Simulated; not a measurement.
# Ti: one change and its effect

System: Ti (1 atom in the cell).
Method of run 1: DFT, PBE, norm-conserving pseudopotentials, the program's default files, scalar-relativistic, no spin polarisation.

Its volume is 0.40 times that of the source entry. Text and figures count atoms from 1; the logs count them from 0 in places.

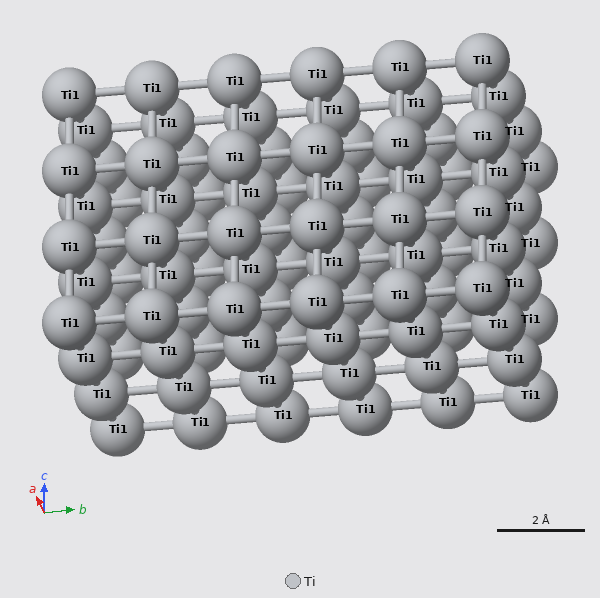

The input geometry (ball-and-stick view of the cell of the calculation, repeated 3 × 5 × 3, seen at an oblique angle; atoms are numbered from 1 in the order of the input).

### Input, run 1
```yaml
crystal:
  lattice:
    - [1.9445336346, 0.0, 0.0]
    - [0.0, 1.9445336346, 0.0]
    - [0.0, 0.0, 1.9445336346]
  atoms:
    - { symbol: Ti, position: [0.0, 0.0, 0.0] }
kpoints:
  mp_grid: { grid: [14, 14, 14] }
scf:
  occupations: { method: fermi_dirac, width: 0.05 }
hamiltonian:
  xc: pbe
  pseudopotentials: { kind: nc }
output:
  forces: true
  stress: true
  eigenvalues: true
```

Launched with:
```bash
dft run input.yaml --threads 1 --pin off --max-ram 2048MiB --backend cpu --events-out ev --progress --plain --runs-dir out
```

Hardware: 1 thread of Arm Neoverse V2, 24 GiB of memory available, shared host.

### Output, shortened to warnings, some set-up lines, iterations and results (run 1)
```
Basis set: ecut = 1155 eV, 691 PW (Γ), exchange–correlation on 48×48×48 points (8 copies of the dense FFT grid, shifted against one another)
Symmetry: 48 space group operations
k-points: 120 of 2744
Initial density: superposition of atomic densities (chi_scale 0.1, normalization cell)
[...]
SCF iter   1: F=—  HF=-1611.368740 eV  |F-HF|=—  |Δ(HF+E_count)|=         —  Δρ=5.69e-2  dr2=4.56e-2  ethr=3.10e-3  ⟨swp⟩=6.2  Hψ=8929  notcnv=0
SCF iter   2: F=—  HF=-1611.356436 eV  |F-HF|=—  |Δ(HF+E_count)|=   1.23e-2  Δρ=2.66e-2  dr2=9.12e-3  ethr=3.80e-4  ⟨swp⟩=2.6  Hψ=2853  notcnv=0  defer=3
SCF iter   3: F=—  HF=-1611.353714 eV  |F-HF|=—  |Δ(HF+E_count)|=   2.72e-3  Δρ=1.46e-3  dr2=3.47e-5  ethr=7.60e-5  ⟨swp⟩=2.4  Hψ=2067  notcnv=0  defer=3
SCF iter   4: F=—  HF=-1611.353694 eV  |F-HF|=—  |Δ(HF+E_count)|=   2.02e-5  Δρ=2.61e-4  dr2=3.01e-6  ethr=2.89e-7  ⟨swp⟩=3.6  Hψ=2396  notcnv=0  defer=3
SCF iter   5: F=-1611.353693 eV  HF=-1611.353693 eV  |F-HF|=6.40e-9  |Δ(HF+E_count)|=   1.13e-6  Δρ=2.43e-5  dr2=5.79e-9  ethr=8.33e-10  ⟨swp⟩=9.0  Hψ=8861  notcnv=0
SCF 1 converged in 5 iterations: F = -1611.353693 eV  dr2 = 5.79e-9
SCF converged after 5 iterations
Free energy (F): -1611.353693 eV
Harris-Foulkes:  -1611.353693 eV  (|F-HF|=6.40e-9)
Internal energy: -1611.348631 eV  (E = F + TS)
E sigma→0 (E₀):  -1611.351162 eV
Entropy (-TS):   -0.005061 eV (-5.061 meV/atom)
Fermi energy:    32.944823 eV
--- Per-component energies (eV) ---
  E_band       = 75.092154
  E_kinetic    = 723.375252
  E_local      = -767.164350  (includes V_loc(G=0)·N_el)
  E_nonlocal   = -8.000410
  E_hartree    = 206.927638
  E_xc         = -253.713955
  E_vxc        = -286.974106  (∫ρ·V_xc dr)
  E_ewald      = -1512.772806
  E_smearing   = -0.005061  (= −TS)
  E_closure    = -0.000000  (closes the sum)
  Σ components = -1611.353693   (vs F -1611.353693, Δ=0.00e0)
--- Forces (eV/Å), atoms counted from 1 ---
  atom   1  Ti     0.00000000    -0.00000000    -0.00000000
  max |Σ_I F_I| component: 1.23e-32 eV/Å
--- Stress (GPa, compression-positive) ---
      387.207029       0.000000       0.000000
        0.000000     387.207029       0.000000
        0.000000       0.000000     387.207029
  P = ⅓ Tr σ = 387.2070 GPa (3872.070 kbar)
```

Run 2 used a changed input.

### The two runs side by side

| quantity | run 1 | run 2 |
| --- | --- | --- |
| outcome | converged | converged |
| free energy per atom (eV) | −1611.3537 | −23226.3805 |
| energy per atom, smearing taken to zero (eV) | −1611.3512 | −23226.3780 |
| pressure (GPa) | 387.21 | 385.84 |
| largest force (eV/Å) | 0.000 | 0.000 |
| SCF iterations | 5 | 7 |
| irreducible k-points | 120 | 120 |
| plane waves at Γ | 691 | 203 |
| wall time (shared host) | 2 s | 5.5 s |

Which change of the input explains these differences?

The change (lines with − go, lines with + come):
```diff
-  pseudopotentials: { kind: nc }
+  pseudopotentials: { kind: all_electron, datasets: crystal }
```

The total energies belong to different models, so their difference says nothing on which is more stable or more accurate. The pressure goes from 387.21 to 385.84 GPa. The SCF takes 7 iterations against 5. The plane waves at Γ go from 691 to 203. The two runs start from different initial densities, which also moves the count.

### Output, shortened to warnings, some set-up lines, iterations and results (run 2)
```
Basis set: ecut = 540 eV, 203 PW (Γ), exchange–correlation on 30×30×30 points (8 copies of the dense FFT grid, shifted against one another)
Symmetry: 48 space group operations
k-points: 120 of 2744
Initial density: superposition of atomic densities (neutral atoms: chi_scale 0, normalization atom)
[...]
SCF iter   1: F=—  HF=-23226.235218 eV  |F-HF|=—  |Δ(HF+E_count)|=         —  Δρ=3.78e-2  dr2=2.26e-2  ethr=1.89e-4  ⟨swp⟩=3.4  Hψ=8056  notcnv=0
SCF iter   2: F=—  HF=-23226.332400 eV  |F-HF|=—  |Δ(HF+E_count)|=   9.72e-2  Δρ=2.08e-2  dr2=9.93e-3  ethr=1.89e-4  ⟨swp⟩=3.0  Hψ=2893  notcnv=0
SCF iter   3: F=—  HF=-23226.380702 eV  |F-HF|=—  |Δ(HF+E_count)|=   4.83e-2  Δρ=4.81e-3  dr2=9.46e-4  ethr=7.74e-6  ⟨swp⟩=2.0  Hψ=5607  notcnv=0  defer=1
SCF iter   4: F=—  HF=-23226.380351 eV  |F-HF|=—  |Δ(HF+E_count)|=   3.52e-4  Δρ=2.36e-3  dr2=2.45e-4  ethr=7.74e-6  ⟨swp⟩=3.0  Hψ=3340  notcnv=0
SCF iter   5: F=—  HF=-23226.380266 eV  |F-HF|=—  |Δ(HF+E_count)|=   8.52e-5  Δρ=3.51e-4  dr2=5.18e-6  ethr=2.04e-6  ⟨swp⟩=3.0  Hψ=3217  notcnv=0
SCF iter   6: F=—  HF=-23226.380526 eV  |F-HF|=—  |Δ(HF+E_count)|=   2.60e-4  Δρ=8.58e-5  dr2=2.10e-7  ethr=4.31e-8  ⟨swp⟩=3.0  Hψ=2666  notcnv=0
SCF iter   7: F=-23226.380526 eV  HF=-23226.380526 eV  |F-HF|=7.20e-10  |Δ(HF+E_count)|=   3.49e-7  Δρ=1.71e-5  dr2=5.84e-9  ethr=1.75e-9  ⟨swp⟩=3.0  Hψ=2474  notcnv=0
SCF 1 converged in 7 iterations: F = -23226.380527 eV  dr2 = 5.84e-9
  Residual-converged pass: ⟨swp⟩=3.8  Hψ=2867  notcnv=0  max |occ|·‖R‖ = 3.7e-6 eV (tolerance 3.7e-6 eV)  dr2=5.70e-9  dr2_onsite=2.31e-8  max |Δocc| = 2.8e-10
SCF converged after 7 iterations
Free energy (F): -23226.380527 eV
Harris-Foulkes:  -23226.380527 eV  (|F-HF|=7.20e-10)
Internal energy: -23226.375389 eV  (E = F + TS)
E sigma→0 (E₀):  -23226.377958 eV
Entropy (-TS):   -0.005138 eV (-5.138 meV/atom)
Past the cutoff: the bands carry plane waves up to 1.75 times it, of which those up to 1.5 times it add -0.000241 eV an atom, each by itself; the spheres take 0.000165 eV an atom off the energy for waves past 1.75 times it
By the cutoff:   a pressure is off by up to 0.008 GPa (1.2 times the spheres' own share and the shells' term, over an atom's volume, and 0.004 GPa: a bound that held against runs at twice the plane waves)
Past the cutoffs: a stress includes 0.0028 GPa for waves and charges beyond them, in addition to the slope of what the spheres take
In the spheres:  the bands' charges fall short by 5.5e-7 e at most (sound up to 1e-3)
Fermi energy:    33.923748 eV
--- Per-component energies (eV) ---
  E_band       = 86.888564
  E_kinetic    = 422.525272
  E_local      = -441.037208  (includes V_loc(G=0)·N_el)
  E_nonlocal   = -1.031834
  E_hartree    = 239.977608
  E_xc         = -147.176980
  E_vxc        = -192.212277  (∫ρ·V_xc dr)
  E_paw        = -23282.417220  (= ΣΔE_a)
  E_vpaw       = -1676.870569  (= ΣTr[D̂ρ^β])
  E_ewald      = -1512.772806
  E_smearing   = -0.005138  (= −TS)
  E_closure    = 1495.557779  (closes the sum)
  Σ components = -23226.380527   (vs F -23226.380527, Δ=0.00e0)
  The terms above E_closure are by the made datasets' own strengths, without shells solved beside the bands.
--- Forces (eV/Å), atoms counted from 1 ---
  atom   1  Ti     0.00000000    -0.00000000    -0.00000000
  max |Σ_I F_I| component: 1.23e-32 eV/Å
--- Stress (GPa, compression-positive) ---
      385.840078       0.000000       0.000000
        0.000000     385.840078       0.000000
        0.000000      -0.000000     385.840078
  P = ⅓ Tr σ = 385.8401 GPa (3858.401 kbar)
```

For run 1: The cell is under a pressure of 387 GPa at this level, so it is not at its volume of zero pressure. For run 2: The cell is under a pressure of 386 GPa at this level, so it is not at its volume of zero pressure.
